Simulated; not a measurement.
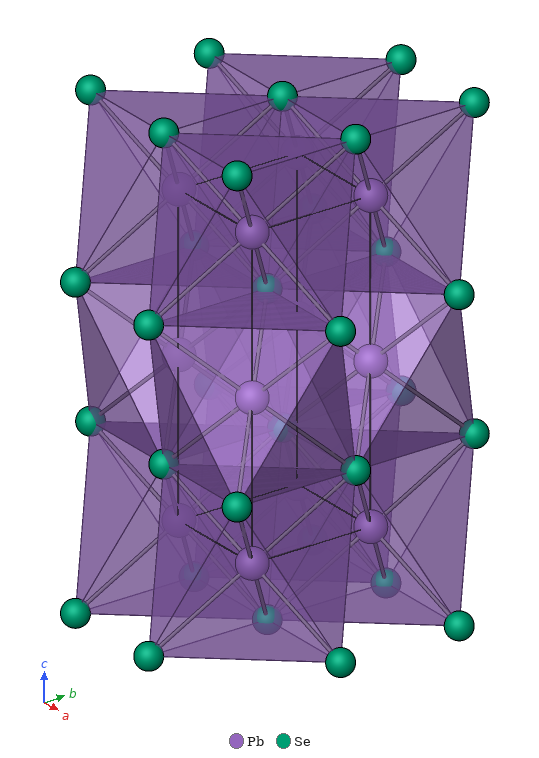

Crystal structure, polyhedral style, seen slightly off an axis. One conventional unit cell is framed, with atoms on its boundary repeated. Some atoms of the next cells are drawn as well.

PbSe, nickel arsenide (NiAs) type, space group P6_3/mmc (No. 194), a = 4.307 Å, b = 4.307 Å, c = 7.588 Å, α = 90.00°, β = 90.00°, γ = 120.00°. The structure was taken from a structure type filled with these elements by a generator (whether the compound takes this form wasn't checked). Earlier steps of the study, as a rule a relaxation of our own, may have changed the cell and positions, so they can lie some per cent off the listed ones. The program was used for an electronic-structure calculation on it.

This one geometry was computed with an electronic-structure code (DFT, plane waves, PAW) at three levels of theory: r2SCAN, PBEsol and PBE with spin-orbit coupling.

Question: Which level gives the highest pressure at this volume, and what does that say about its equilibrium volume?

Answer: Highest: PBE with spin-orbit coupling (-0.2 GPa), which points to the largest equilibrium volume. Lowest, with the smallest volume: PBEsol (-2.6 GPa). Levels within 0.5 GPa of each other can't be told apart.

Question: How does the band gap change with the level of theory?

Answer: PBE with spin-orbit coupling: a metal; PBEsol: a gap of 0.11 eV on the k-mesh; r2SCAN: a gap of 0.17 eV on the k-mesh.

Question: Collect the results in a table.

Answer:
| level | cutoff (eV) | k-mesh of the run's cell | gap (eV) | pressure (GPa) |
| --- | --- | --- | --- | --- |
| r2SCAN | 500 | 8×8×6 | 0.17 | -1.0 |
| PBEsol | 420 | 8×8×6 | 0.11 | -2.6 |
| PBE with spin-orbit coupling | 420 | 8×8×6 | metal | -0.2 |

Gaps are taken on the k-mesh, the band path or extra points of each run.

Wall time of the runs with 4 atoms in the input: PBEsol single point, 5.1 s; r2SCAN single point, 12 s; PBE single point with spin-orbit coupling, 42 s. They ran on 2 threads of Arm Neoverse V2. Launch command: `dft run input.yaml --threads 2 --pin off --max-ram 2662MiB --backend cpu --events-out ev --progress --plain --runs-dir out`. The times give a sense of scale, and aren't a controlled comparison. The hosts were shared, so the times are rough. The program was a development build.
